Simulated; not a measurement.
Si (Pm-3n, No. 223): coordinates from a relaxation with DFT, LDA (PW92), plane waves (420 eV) with PAW, scalar-relativistic; the starting structure was generated, so it need not be a known form of this composition.

Space group Pm-3n (No. 223). a = 4.851 Å, b = 4.851 Å, c = 4.851 Å, α = 90.00°, β = 90.00°, γ = 90.00°
| atom | site | symmetry | x | y | z |
| --- | --- | --- | --- | --- | --- |
| Si | 2a | m-3. | 0.0000 | 0.0000 | 0.0000 |
| Si | 6c | -4m.2 | 0.2500 | 0.0000 | 0.5000 |

### What will a Z-contrast image along [111] show? The image is simulated as a sum over atoms of Z^1.7, blurred by a 0.50 Å probe (no channelling). The probe carries 25 % of its weight in a tail 2.5 times as wide. The display is stretched by a gamma of 0.65; percentages refer to the linear signal.

The columns repeat on a hexagonal net with a repeat of 3.96 Å (plane group p6mm). The brightest columns hold 2 Si per repeat; in falling brightness follow 1 Si (about 50 %). Brightness is counted from the darkest point of the image. The shortest distance between visible columns is 0.99 Å in projection (between Si columns). Along the beam the structure repeats every 8.40 Å (by the cell; the image doesn't show it).

```tsv
column	atoms along the beam per repeat	peak brightness
Si	2 Si	100 %
Si	1 Si	50 %
```

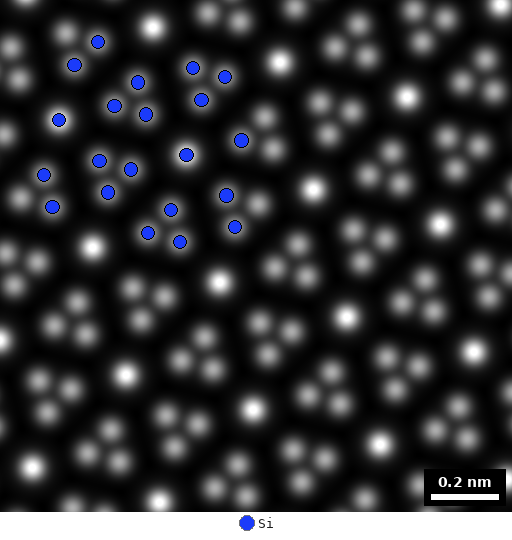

The simulated image, with the columns of the model marked in one corner.

Cost: the run behind this (8 atoms in its input) took 6.9 s of wall time on 2 threads (processor not recorded). The program was a development build.
